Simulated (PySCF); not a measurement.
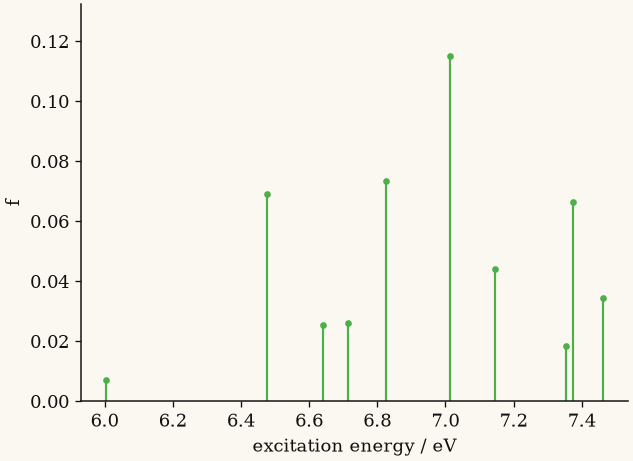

Vertical TDDFT excitations, ωB97X-D/def2-SVPD with PySCF 2.14.0, at a PBE0-D3(BJ)/def2-SVP geometry (no frequency check), gas phase. Only the first 10 singlet excitations are included.

**Whose absorption spectrum is this?**
A. C₃H₁₁AlOSi, SMILES C[Si](C)(C)[O][AlH2], singlet
B. C₄H₆ (cyclobutene), SMILES C1=CCC1
C. Si₂PNH₈, SMILES N[SiH2][SiH2]P
D. BPH₄, SMILES BP

C. Its lowest singlet lies at 6.00 eV (f = 0.007) and the brightest of those computed is S6 at 7.01 eV (177 nm), f = 0.115, mixed, the largest part being HOMO → LUMO+1 (24 %).

Known limits of this run: one conformer of a flexible molecule; core orbitals are frozen in the response.

Timing: 4 timed runs behind this (TDDFT wB97X-D/def2-SVPD; inputs of 6 to 17 atoms) needed 4.4 s to 3.5 min of wall time each, on one thread (processor not recorded).
